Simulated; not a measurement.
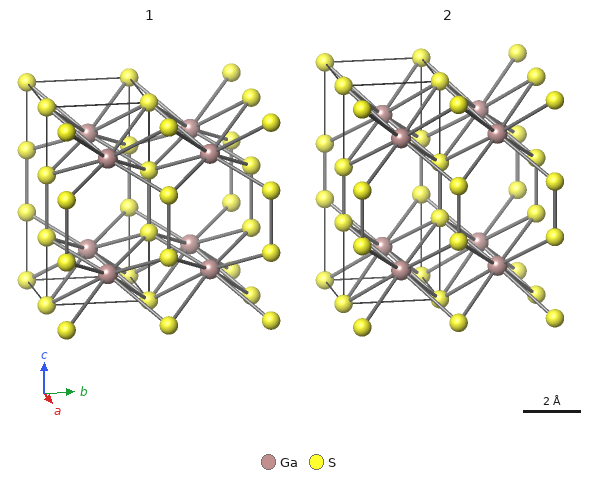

Two geometries of a crystal of Ga$_{2}$S$_{3}$ (a generated structure, set up in P4/mmm) (coarse preliminary run), drawn at one scale. One is the start of a relaxation, the other its converged end. The picture is a ball-and-stick view of the cell of the calculation, repeated 2 × 2 × 1 with one cell outlined, seen slightly off an axis.

Computed with an electronic-structure code, DFT PBE, scalar-relativistic, plane waves, PAW. Settings: plane-wave cutoff 420 eV; k-point mesh 6 × 6 × 4; occupations gaussian; smearing width 0.1 eV; no spin polarisation; cell and atoms relaxed; force threshold 0.04 eV/Å; at most 70 steps.

Q: Which of the two is the end point?

A: Structure 2 is the relaxed one. The largest moves relative to the cell, 0.24 Å, are those of S atoms. By element the largest moves are S 0.24 Å, Ga 0.09 Å. The volume changes by −2.3 %, with a = b 3.702 → 3.488 Å (−5.8 %), c 7.255 → 7.988 Å (+10.1 %). Some distances before and after: S–S 2.488 → 2.978 Å, S–S 2.279 → 2.032 Å, Ga–S 3.022 → 2.925 Å, Ga–S 2.794 → 2.838 Å. Bond angles that change, for instance: S–Ga–S 139.0° → 120.7°, Ga–S–Ga 139.0° → 120.7°, Ga–S–S 110.5° → 119.7°. The space group stays P4/mmm (No. 123). Over 7 accepted moves (9 points after the start) the energy falls by 83.5 meV per atom. The largest force component goes from 0.12 to 0.024 eV/Å. The pressure goes from −0.06 to −0.02 GPa. The line search rejected the trial step at point 7 of the run, counted from 0. At 1 point the geometry stayed and the basis and grid were re-selected for the new cell (energy shift of 0.1 meV per atom at most each time).

The PBE cell relaxation behind this (5 atoms in its input) took 1.9 min on one thread of Intel Xeon at 2.5 GHz (Skylake/Cascade Lake), with a peak memory of 0.41 GiB. The command was `dft run input.yaml --threads 1 --pin off --max-ram 2560MiB --backend cpu --events-out ev --progress --plain --runs-dir out`. The host was shared, so the time is rough. The program was a development build.
